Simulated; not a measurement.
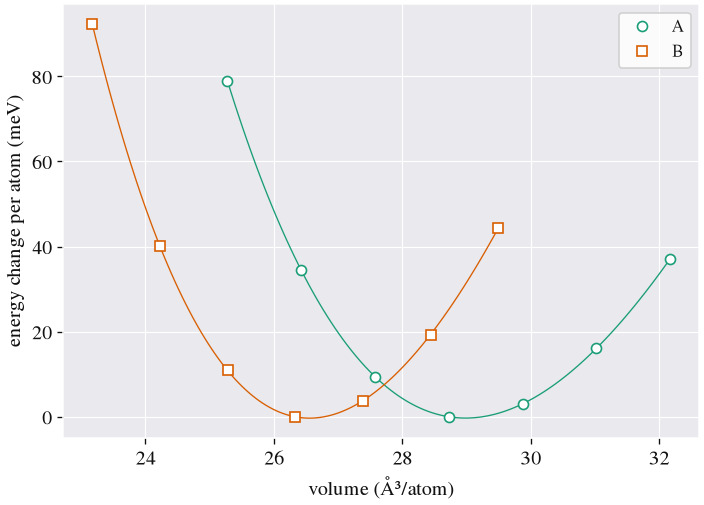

The figure compares two calculations of the energy against volume, each curve from its own zero. The first is for Sn, space group P6/mmm (No. 191).

The cell holds 3 atoms.

How it was computed, with an electronic-structure code: plane-wave DFT, scalar-relativistic PAW made under PBE with cores redone for the functional, no dispersion; the given relaxed cell is scaled uniformly, energy at zero smearing counts from the unscaled cell, pressure at the given Fermi-Dirac smearing is positive in compression. Level: PBEsol, no spin polarisation.

- wave cutoff: 420 eV
- smearing width: 0.1 eV
- k mesh: 8×8×11

In the second, the level changes from PBEsol to RPBE, each curve being scaled from that level's own relaxed cell.

Which of A and B is the second calculation, and what did the change do?

A. The equilibrium volume rises from 26.55 to 28.98 Å³/atom (+9.2 %) and the bulk modulus falls from 53.5 to 41.6 GPa (−22 %).

V0 and the bulk modulus come from third-order Birch–Murnaghan fits.

Wall times with 3 atoms in the input: PBEsol equation of state (7 runs), 3.8 to 5.1 s each on 2 threads of Arm Neoverse V1; RPBE equation of state (7 runs), 3.3 to 5.6 s each on 2 threads (processor not recorded). Each time covers all that its run computed. Some hosts were shared, so the times are rough. The program was a development build.
